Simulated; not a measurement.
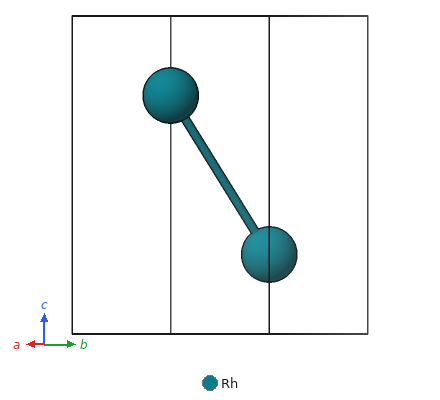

Rh (P6_3/mmc, No. 194): the end point of a relaxation with DFT, PBEsol, plane waves (420 eV) with PAW, scalar-relativistic; the starting structure was generated, so it need not be a known form of this composition.

```
CELL_PARAMETERS angstrom
2.68870 0.00000 0.00000
-1.34435 2.32848 0.00000
0.00000 0.00000 4.33693
ATOMIC_POSITIONS crystal
Rh 0.33333 0.66667 0.25000
Rh 0.66667 0.33333 0.75000
```

What will a HAADF-like image along [210] show? Simulation: incoherent imaging, intensity Z^1.7 per atom, probe width 0.75 Å, thin sample. The display is stretched by a gamma of 0.8; percentages refer to the linear signal.

Answer. The columns repeat on a rectangular net of 1.34 × 2.17 Å (plane group p2mm). All columns are alike (Rh). The shortest distance between visible columns is 1.34 Å in projection. Along the beam the structure repeats every 4.66 Å (by the cell; the image doesn't show it).

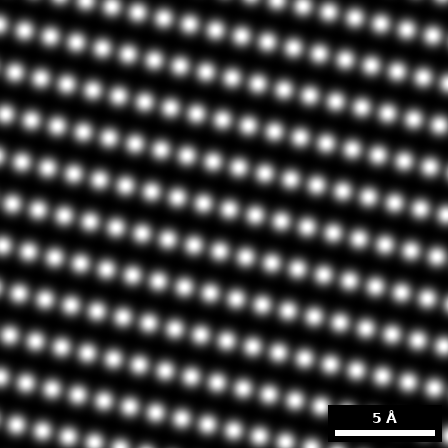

The simulated image.

Timing: the PBEsol relaxation behind this (2 atoms in its input) took 7.6 s of wall time on 2 threads of Arm Neoverse V1. The host was shared, and the program was a development build.
